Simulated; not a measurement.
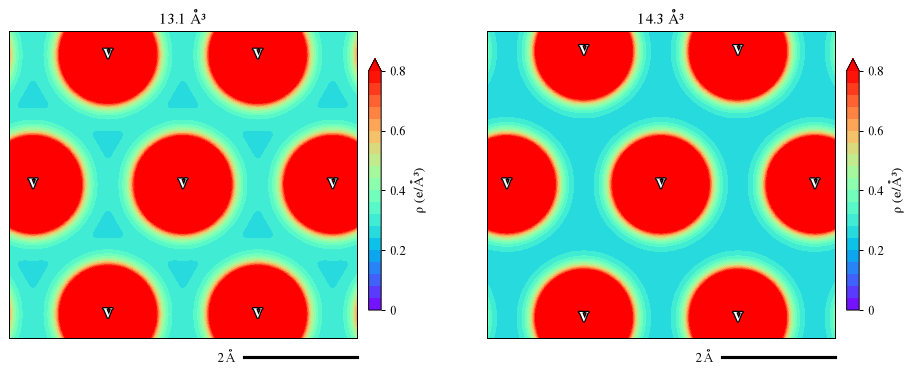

V. The valence charge density (pseudo) of cells scaled evenly to different volumes (given per atom above each panel), on the (111) plane of each (indices in the axes of the cell below), at one length scale and on one colour scale.

A generated structure, not necessarily the stable one; computed without spin polarisation.

All numbers below come from DFT, RPBE, plane waves (420 eV) with PAW, scalar-relativistic.

In a PAW calculation such maps are meaningful between the atoms, not at the nuclei.

The largest cell:

```
V
1.0
     0.00000    1.92465    1.92465
     1.92465    0.00000    1.92465
     1.92465    1.92465    0.00000
V
1
Direct
  0.00000 0.00000 0.00000
```

| volume (Å³/atom) | V–V contact in the plane (Å) | ρ at its midpoint (e/Å³) | pressure (GPa) | 
| --- | --- | --- | --- |
| 13.12 | 2.647 | 0.285 | 16.2 | 
| 13.69 | 2.685 | ? | ? | 
| 14.26 | 2.722 | 0.258 | 0.0 | 

Estimate the missing row, and compare with the calculation.

Answer. Over the known rows ln ρ falls by 1.33 per Å of V–V distance (the line through the two), which gives 0.271 e/Å³ at 2.685 Å; the calculation gives 0.271 e/Å³. For the pressure, a straight line in volume between the neighbouring rows gives 8.1 GPa; the calculation gives 7.3, lower because pressure rises ever faster on compression.

Run times: 3 timed runs behind this (RPBE equation of state) took 2.5 to 2.6 s of wall time each, on 2 threads (processor not recorded). The program was a development build.
